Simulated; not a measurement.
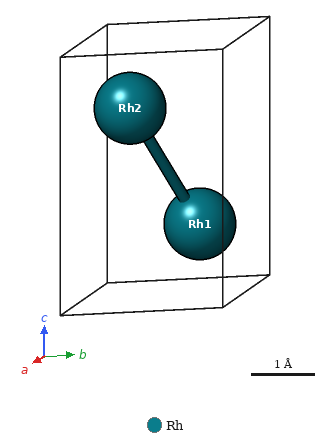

The structure as given in the input (ball-and-stick view of the cell of the calculation, set on other vectors, seen slightly off an axis; atoms are numbered from 1 in the order of the input).

**Rh: one change and its effect**

System: Rh (P6₃/mmc, 2 atoms in the cell).
Method of run 1: DFT with r2SCAN, PAW plane waves, no spin polarisation.

The structure is a generated one, with these elements put on the sites of a known structure type; it need not be a known phase. Text and figures count atoms from 1; the logs count them from 0 in places.

## Input, run 1
```yaml
crystal:
  lattice:
    - [1.34415, 2.328136, 0.0]
    - [-1.34415, 2.328136, 0.0]
    - [0.0, 0.0, 4.247339]
  atoms:
    - { symbol: Rh, position: [0.33333, 0.33334, 0.25] }
    - { symbol: Rh, position: [0.66666, 0.66667, 0.75] }
  symmetry: { tolerance: 0.0003 }
kpoints:
  mp_grid: { grid: [8, 8, 4], shift: [0, 0, 0] }
magnetization:
  spin_polarized: false
scf:
  occupations: { method: fermi_dirac }
hamiltonian:
  pseudopotentials: { kind: paw }
  xc: r2scan
basis:
  ecutwfc: 500
output:
  forces: true
  stress: true
  eigenvalues: true
```

Launched with:
```bash
dft run input.yaml --threads 1 --pin off --max-ram 2560MiB --backend cpu --events-out ev --progress --plain --runs-dir out
```

Hardware: 1 thread of an Arm (aarch64) CPU, shared host.

## Output, shortened to warnings, some set-up lines, iterations and results (run 1)
```
Warning: the atoms were moved onto the symmetric positions of the space group found under crystal.symmetry.tolerance 3.0e-4 (fractional; no operation is sought that the atoms, as they stand in a round, miss by more than twice it, and no atom is moved by as much as it), and the run uses the moved positions. Before a round's move an operation carried an atom to 1.34e-5 Å from where it should land, …
Basis set: ecut = 500 eV, 687 PW (Γ), exchange–correlation on 80×80×128 points (64 copies of the dense FFT grid, shifted against one another)
Symmetry: 24 space group operations
k-points: 30 of 256
Initial density: superposition of atomic densities (neutral atoms: chi_scale 0, normalization atom), corrected by the library's trained network
[...]
SCF iter   1: F=—  HF=-12830.429340 eV  |F-HF|=—  |Δ(HF+E_count)|=         —  Δρ=1.08e-2  dr2=7.48e-3  dr2_τ=1.60e-2  ethr=1.77e-3  ⟨swp⟩=5.0  Hψ=2615  notcnv=0
SCF iter   2: F=—  HF=-12830.453235 eV  |F-HF|=—  |Δ(HF+E_count)|=   2.39e-2  Δρ=6.61e-3  dr2=3.68e-3  dr2_τ=4.53e-4  ethr=2.20e-5  ⟨swp⟩=2.0  Hψ=1214  notcnv=0
SCF iter   3: F=—  HF=-12830.456003 eV  |F-HF|=—  |Δ(HF+E_count)|=   2.77e-3  Δρ=2.80e-3  dr2=1.83e-3  dr2_τ=1.94e-4  ethr=1.08e-5  ⟨swp⟩=2.8  Hψ=1180  notcnv=0
SCF iter   4: F=—  HF=-12830.455533 eV  |F-HF|=—  |Δ(HF+E_count)|=   4.70e-4  Δρ=4.66e-4  dr2=3.35e-5  dr2_τ=1.24e-5  ethr=5.38e-6  ⟨swp⟩=2.2  Hψ=984  notcnv=0
SCF iter   5: F=—  HF=-12830.455567 eV  |F-HF|=—  |Δ(HF+E_count)|=   3.39e-5  Δρ=1.79e-4  dr2=2.93e-6  dr2_τ=6.90e-7  ethr=9.85e-8  ⟨swp⟩=2.0  Hψ=907  notcnv=0
SCF iter   6: F=—  HF=-12830.455586 eV  |F-HF|=—  |Δ(HF+E_count)|=   1.88e-5  Δρ=2.71e-5  dr2=1.54e-7  dr2_τ=1.48e-8  ethr=8.61e-9  ⟨swp⟩=2.1  Hψ=1123  notcnv=0
SCF iter   7: F=-12830.455586 eV  HF=-12830.455586 eV  |F-HF|=3.14e-8  |Δ(HF+E_count)|=   1.88e-7  Δρ=1.51e-5  dr2=5.22e-8  dr2_τ=2.12e-9  ethr=2.94e-10  ⟨swp⟩=5.1  Hψ=2545  …
SCF 1 converged in 7 iterations: F = -12830.455586 eV  dr2 = 5.22e-8
SCF converged after 7 iterations
Free energy (F): -12830.455586 eV
Harris-Foulkes:  -12830.455586 eV  (|F-HF|=3.14e-8)
Internal energy: -12830.356669 eV  (E = F + TS)
E sigma→0 (E₀):  -12830.406127 eV
Entropy (-TS):   -0.098917 eV (-49.459 meV/atom)
Fermi energy:    23.309753 eV
--- Per-component energies (eV) ---
  E_band       = -175.083283
  E_kinetic    = 1149.235082
  E_local      = -3048.531431  (includes V_loc(G=0)·N_el)
  E_nonlocal   = 711.042531
  E_hartree    = 1075.041690
  E_xc         = -434.593267
  E_vxc        = -629.736008  (∫ρ·V_xc dr)
  E_paw        = -7208.667359  (= ΣΔE_a)
  E_vpaw       = -549.777444  (= ΣTr[D̂ρ^β])
  E_aug_tail   = 0.001242  (compensation charges beyond the density's cutoff)
  E_vtau       = 42.588572  (kinetic-family band-sum trace: ∫τ·v_τ [+ j·A + Jᵃ·Aᵃ] dr)
  E_ewald      = -5073.145238
  E_core_change = -0.739919  (= ΣΔE_core)
  E_smearing   = -0.098917  (= −TS)
  E_closure    = -0.000000  (closes the sum)
  Σ components = -12830.455586   (vs F -12830.455586, Δ=0.00e0)
--- Forces (eV/Å), atoms counted from 1 ---
  atom   1  Rh    -0.00000000    -0.00000000     0.00000000
  atom   2  Rh     0.00000000     0.00000000     0.00000000
  max |Σ_I F_I| component: 1.39e-17 eV/Å
--- Stress (GPa, compression-positive) ---
        9.594300       0.000000       0.000000
        0.000000       9.594300       0.000000
        0.000000       0.000000      15.074244
  P = ⅓ Tr σ = 11.4209 GPa (114.209 kbar)
```

Run 2 used a changed input.

## The two runs side by side

```tsv
quantity	run 1	run 2
outcome	converged	converged
free energy per atom (eV)	−6415.2278	−6414.4826
energy per atom, smearing taken to zero (eV)	−6415.2031	−6414.4581
pressure (GPa)	11.42	10.94
largest force (eV/Å)	0.000	0.000
SCF iterations	7	7
irreducible k-points	30	30
plane waves at Γ	687	687
wall time (shared host)	2.2 s	3 s
```

Which change of the input explains these differences?

The change (lines with − go, lines with + come):
```diff
+  hubbard: { sites: [{ species: Rh, l: d, u_eff: 1.0 }], double_counting: fll }
```

The total energies belong to different models, so their difference says nothing on which is more stable or more accurate. The pressure goes from 11.42 to 10.94 GPa. The number of SCF iterations is the same.

## Output, shortened to warnings, some set-up lines, iterations and results (run 2)
```
Warning: the atoms were moved onto the symmetric positions of the space group found under crystal.symmetry.tolerance 3.0e-4 (fractional; no operation is sought that the atoms, as they stand in a round, miss by more than twice it, and no atom is moved by as much as it), and the run uses the moved positions. Before a round's move an operation carried an atom to 1.34e-5 Å from where it should land, …
Basis set: ecut = 500 eV, 687 PW (Γ), exchange–correlation on 80×80×128 points (64 copies of the dense FFT grid, shifted against one another)
Symmetry: 24 space group operations
k-points: 30 of 256
Initial density: superposition of atomic densities (chi_scale 0.1, normalization cell)
[...]
SCF iter   1: F=—  HF=-12829.548436 eV  |F-HF|=—  |Δ(HF+E_count)|=         —  Δρ=9.64e-2  dr2=2.31e0  dr2_τ=5.83e-2  ethr=3.10e-3  ⟨swp⟩=4.5  Hψ=2495  notcnv=0
SCF iter   2: F=—  HF=-12828.933133 eV  |F-HF|=—  |Δ(HF+E_count)|=   6.15e-1  Δρ=3.64e-2  dr2=3.23e-1  dr2_τ=3.79e-2  ethr=3.10e-3  ⟨swp⟩=2.5  Hψ=1297  notcnv=0
SCF iter   3: F=—  HF=-12828.953371 eV  |F-HF|=—  |Δ(HF+E_count)|=   2.02e-2  Δρ=8.87e-3  dr2=8.95e-3  dr2_τ=1.17e-3  ethr=9.50e-4  ⟨swp⟩=2.1  Hψ=1028  notcnv=0
SCF iter   4: F=—  HF=-12828.965982 eV  |F-HF|=—  |Δ(HF+E_count)|=   1.26e-2  Δρ=3.24e-3  dr2=2.66e-3  dr2_τ=1.19e-4  ethr=2.63e-5  ⟨swp⟩=2.0  Hψ=1244  notcnv=0
SCF iter   5: F=—  HF=-12828.965266 eV  |F-HF|=—  |Δ(HF+E_count)|=   7.16e-4  Δρ=4.25e-4  dr2=4.44e-5  dr2_τ=2.22e-6  ethr=7.82e-6  ⟨swp⟩=2.1  Hψ=914  notcnv=0
SCF iter   6: F=—  HF=-12828.965259 eV  |F-HF|=—  |Δ(HF+E_count)|=   7.19e-6  Δρ=6.61e-5  dr2=4.34e-7  dr2_τ=5.92e-8  ethr=1.31e-7  ⟨swp⟩=2.1  Hψ=928  notcnv=0
SCF iter   7: F=-12828.965259 eV  HF=-12828.965259 eV  |F-HF|=1.41e-9  |Δ(HF+E_count)|=   1.09e-7  Δρ=1.06e-5  dr2=1.29e-8  dr2_τ=4.62e-9  ethr=2.94e-10  ⟨swp⟩=5.6  Hψ=2839  …
SCF 1 converged in 7 iterations: F = -12828.965259 eV  dr2 = 1.29e-8
SCF converged after 7 iterations
Free energy (F): -12828.965259 eV
Harris-Foulkes:  -12828.965259 eV  (|F-HF|=1.41e-9)
Internal energy: -12828.866979 eV  (E = F + TS)
E sigma→0 (E₀):  -12828.916119 eV
Entropy (-TS):   -0.098280 eV (-49.140 meV/atom)
Fermi energy:    23.061638 eV
--- Per-component energies (eV) ---
  E_band       = -178.064111
  E_kinetic    = 1150.246885
  E_local      = -3052.556019  (includes V_loc(G=0)·N_el)
  E_nonlocal   = 712.095012
  E_hartree    = 1077.593784
  E_xc         = -434.607516
  E_vxc        = -629.718469  (∫ρ·V_xc dr)
  E_hubbard    = 1.481233  (on-site DFT+U / exact-exchange correction)
  E_vhub       = -5.228223  (the Hubbard potential's part of the band-sum identity)
  E_paw        = -7209.236445  (= ΣΔE_a)
  E_vpaw       = -550.658144  (= ΣTr[D̂ρ^β])
  E_aug_tail   = 0.001244  (compensation charges beyond the density's cutoff)
  E_vtau       = 42.572173  (kinetic-family band-sum trace: ∫τ·v_τ [+ j·A + Jᵃ·Aᵃ] dr)
  E_ewald      = -5073.145238
  E_core_change = -0.739919  (= ΣΔE_core)
  E_smearing   = -0.098280  (= −TS)
  E_closure    = -0.000000  (closes the sum)
  Σ components = -12828.965259   (vs F -12828.965259, Δ=0.00e0)
--- Forces (eV/Å), atoms counted from 1 ---
  atom   1  Rh    -0.00000000    -0.00000000     0.00000000
  atom   2  Rh    -0.00000000     0.00000000     0.00000000
  max |Σ_I F_I| component: 1.39e-17 eV/Å
--- Stress (GPa, compression-positive) ---
        9.069898      -0.000000       0.000000
       -0.000000       9.069898       0.000000
        0.000000       0.000000      14.672371
  P = ⅓ Tr σ = 10.9374 GPa (109.374 kbar)
Occupation matrices written to [file]
```

For both runs: Warnings: the structure was made exactly symmetric. For run 1: The cell is under a pressure of 11.4 GPa at this level, so it is not at its volume of zero pressure. For run 2: The cell is under a pressure of 10.9 GPa at this level, so it is not at its volume of zero pressure.
